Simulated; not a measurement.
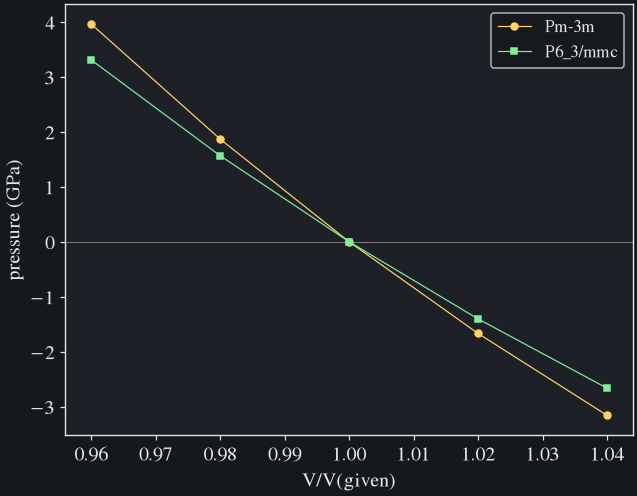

Method: plane-wave density functional theory, PAW datasets, Gaussian smearing 0.05 eV: equation of state, the given cell scaled in volume with shape and atoms relaxed at each volume (as far as symmetry leaves them free); third-order Birch-Murnaghan fit. Level: PBEsol, no spin polarisation.

| setting | value |
| --- | --- |
| PAW set | soft_2 |
| wave cutoff | 420 eV |
| symmetry use | detected |

**Figure.** Pressure against V/V(given), with one curve for each structure, for BaO.

Settings that differ: Pm-3m: k mesh 10×10×10; P6_3/mmc: k mesh 10×10×6; V(given) differs: Pm-3m 17.57 Å³/atom, P6_3/mmc 20.47 Å³/atom.

The fitted equilibrium volumes, smallest first, are Pm-3m 17.57, P6_3/mmc 20.47 Å³/atom. The fitted bulk moduli, smallest first, are P6_3/mmc 74.1, Pm-3m 88.4 GPa. For Pm-3m, the pressure falls from 3.964 GPa at V/V(given) 0.96 to −3.159 GPa at 1.04, and changes sign near 1.00. For P6_3/mmc, the pressure falls from 3.311 GPa at V/V(given) 0.96 to −2.665 GPa at 1.04, and changes sign near 1.00.

One of the inputs:
```
crystal:
  lattice:
    - [3.7191069885, 0.0, 0.0]
    - [-1.8595534943, 3.2208411314, 0.0]
    - [0.0, 0.0, 6.562153284]
  atoms:
    - { symbol: Ba, position: [0.0, 0.0, 0.0] }
    - { symbol: Ba, position: [0.0, 0.0, 0.5] }
    - { symbol: O, position: [0.3333333333, 0.6666666667, 0.25] }
    - { symbol: O, position: [0.6666666667, 0.3333333333, 0.75] }
basis:
  ecutwfc: 420
  ecutrho_ratio: 4
kpoints:
  mp_grid: { grid: [10, 10, 6] }
hamiltonian:
  xc: pbesol
scf:
  occupations: { method: gaussian, width: 0.05 }
output:
  forces: true
  stress: true
  eigenvalues: true
relax:
  f_tol: 0.01
  max_steps: 40
  cell: { stress_tol: 0.1, fix: [volume] }
```

Wall-clock times, where recorded: PBEsol single point (6 runs, 2 to 4 atoms), 0.92 to 14 s each; PBEsol fixed-volume relaxation (4 runs, 4 atoms), 12 to 13 s each. They ran on 4 threads (processor not recorded). The times give a sense of scale, and aren't a controlled comparison. The program was a development build.
